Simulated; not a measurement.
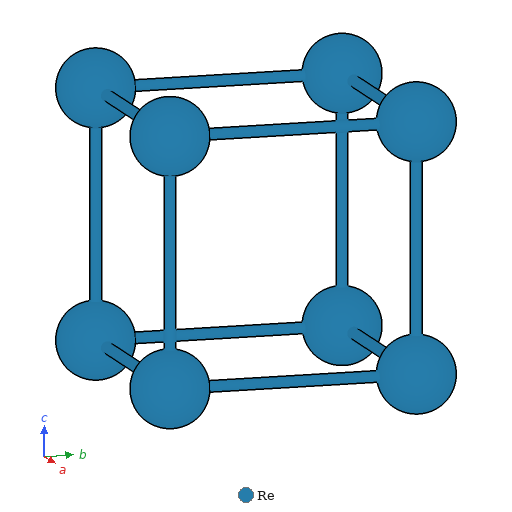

System: Re, space group Pm-3m (No. 221). The picture shows the conventional cell.

The given structure:
```cif
data_structure
_symmetry_space_group_name_H-M 'P 1'
_symmetry_Int_Tables_number 1
_cell_length_a 2.5395
_cell_length_b 2.5395
_cell_length_c 2.5395
_cell_angle_alpha 90.000
_cell_angle_beta 90.000
_cell_angle_gamma 90.000
_cell_volume 16.38
loop_
_atom_site_label
_atom_site_type_symbol
_atom_site_fract_x
_atom_site_fract_y
_atom_site_fract_z
_atom_site_occupancy
Re1 Re 0.00000 0.00000 0.00000 1
```

How it was computed, with an electronic-structure code: plane-wave DFT, scalar-relativistic PAW made under PBE with cores redone for the functional, no dispersion; the given relaxed cell is scaled uniformly, energy at zero smearing counts from the unscaled cell, pressure at the given Fermi-Dirac smearing is positive in compression. Level: LDA, no spin polarisation.

wave cutoff 420 eV; smearing width 0.1 eV; k mesh 14×14×14.

V(given) is 16.38 Å³/atom.

What does the calculation give for the energy change per atom and pressure against V/V(given)? The V/V(given) takes the values 0.88, 0.92, 0.96, 1.00, 1.04, 1.08, 1.12.

A third-order Birch–Murnaghan fit gives V0 = 16.33 Å³/atom, B0 = 295 GPa and B′ = 4.4. The energy change per atom is 260 meV at V/V(given) 0.88 and 185 meV at 1.12; the lowest computed point is at V/V(given) 1.00 (0 meV). The pressure falls from 48.77 GPa at V/V(given) 0.88 to −26.27 GPa at 1.12, and changes sign near 1.00.

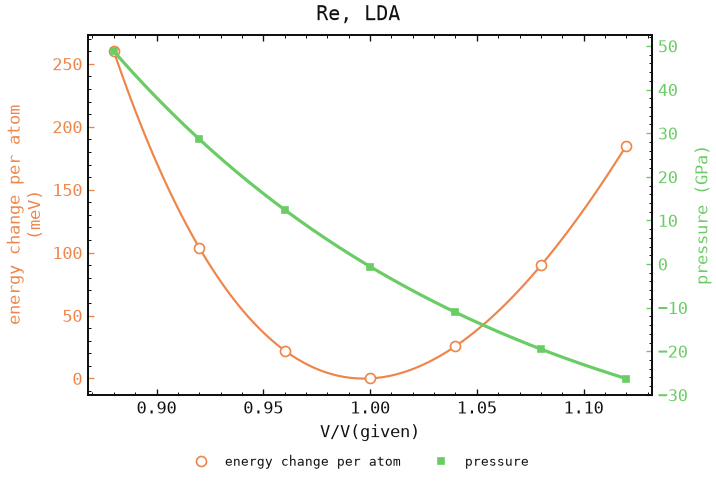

Cost: 7 timed runs behind this took 0.9 to 1.2 s of wall time each (median 0.95 s), on 2 threads of Arm Neoverse V1. The hosts were shared, so the times are rough. The program was a development build.
